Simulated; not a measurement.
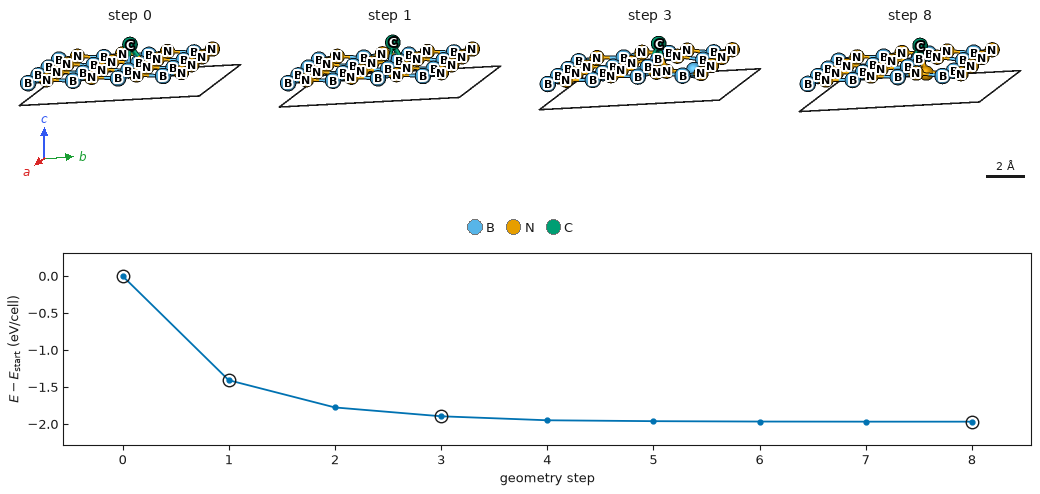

Frames of a relaxation of a slab of composition B₁₆CN₁₆, marked on the history of the run. A ball-and-stick model of the cell of the calculation, outlined in the plane, without the vacuum (origin shifted), seen slightly off an axis.

It is C on hBN monolayer, set down by a guess. The run was meant to prepare an end point of a later path (adatom hop) calculation, from a guessed geometry.

Method: DFT PBE-D3(BJ), scalar-relativistic, plane waves, PAW. (plane-wave cutoff 420 eV; k-point mesh 1 × 1 × 1; occupations gaussian; smearing width 0.02 eV; collinear spin; atoms relaxed in a fixed cell; force threshold 0.03 eV/Å; at most 60 steps)

### Describe the path.

The energy falls by 1.967 eV per cell of the calculation in 8 geometry steps. The largest force component goes from 4.1 to 0.021 eV/Å. The largest move relative to the layer's centre is that of the C atom, 0.55 Å within the plane. By element the largest moves are C 0.55 Å, N 0.33 Å, B 0.21 Å. The lattice vectors keep their values. Near-neighbour distances that change, for instance: B–C 1.755 → 1.634 Å, B–N 1.449 → 1.558 Å, B–C 1.725 → 1.634 Å, B–N 1.449 → 1.514 Å. Among the angles between lasting bonds that change: B–N–C 127.5° → 96.1°, N–B–C 83.8° → 106.3°, B–C–B 92.3° → 103.2°. The program noted that the starting moments weren't kept. The run may lie on a higher electronic state than the lowest, so the end point isn't shown to be the ground-state structure. Cost: 3.4 min on 2 threads of Arm Neoverse V1 (shared host), peak memory 1.2 GiB. From step 0 to 1: the C atom moves most (0.20 Å), energy −1.407 eV per cell of the calculation. From step 1 to 3: the C atom moves most (0.32 Å), energy −0.487 eV per cell of the calculation. From step 3 to 8: the C atom moves most (0.13 Å), energy −72.9 meV per cell of the calculation.

```
step  E − E(0), meV/atom  largest force component, eV/Å
   0                0.00                         4.0920
   1              -42.64                         1.6473
   2              -53.78                         1.0427
   3              -57.40                         0.5947
   4              -59.04                         0.2758
   5              -59.40                         0.2122
   6              -59.56                         0.0967
   7              -59.60                         0.0457
   8              -59.61                         0.0214
```
